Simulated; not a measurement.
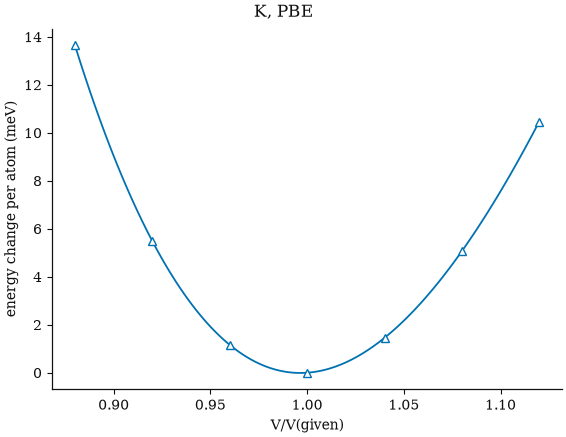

The plot gives the computed energy change per atom against V/V(given) for K, space group Fm-3m (No. 225).

The given structure:
```cif
data_structure
_symmetry_space_group_name_H-M 'P 1'
_symmetry_Int_Tables_number 1
_cell_length_a 4.7152
_cell_length_b 4.7152
_cell_length_c 4.7152
_cell_angle_alpha 60.000
_cell_angle_beta 60.000
_cell_angle_gamma 60.000
_cell_volume 74.13
loop_
_atom_site_label
_atom_site_type_symbol
_atom_site_fract_x
_atom_site_fract_y
_atom_site_fract_z
_atom_site_occupancy
K1 K 0.00000 0.00000 0.00000 1
```

Method: plane-wave DFT, scalar-relativistic PAW made under PBE with cores redone for the functional, no dispersion; the given relaxed cell is scaled uniformly, energy at zero smearing counts from the unscaled cell, pressure at the given Fermi-Dirac smearing is positive in compression. Level: PBE, no spin polarisation.

```tsv
setting	value
wave cutoff	420 eV
smearing width	0.1 eV
k mesh	9×9×9
```

V(given) is 74.13 Å³/atom.

From this curve and the settings, what does the calculation give for the pressure at the same points?

The pressure falls from 0.57 GPa at V/V(given) 0.88 to −0.32 GPa at 1.12, and changes sign near 1.00.

| V/V(given) | pressure (GPa) |
| --- | --- |
| 0.88 | 0.57 |
| 0.92 | 0.34 |
| 0.96 | 0.16 |
| 1.00 | 0.00 |
| 1.04 | −0.13 |
| 1.08 | −0.23 |
| 1.12 | −0.32 |

Run times: 7 timed runs behind this (PBE equation of state) took 2.3 to 3.6 s of wall time each (median 2.6 s), on one thread of Intel Xeon Platinum 8259CL (Skylake/Cascade Lake). Launch command: `dft run input.yaml --threads 1 --pin off --max-ram 3584MiB --backend cpu --events-out ev --progress --plain --runs-dir out`. The hosts were shared, and the program was a development build.
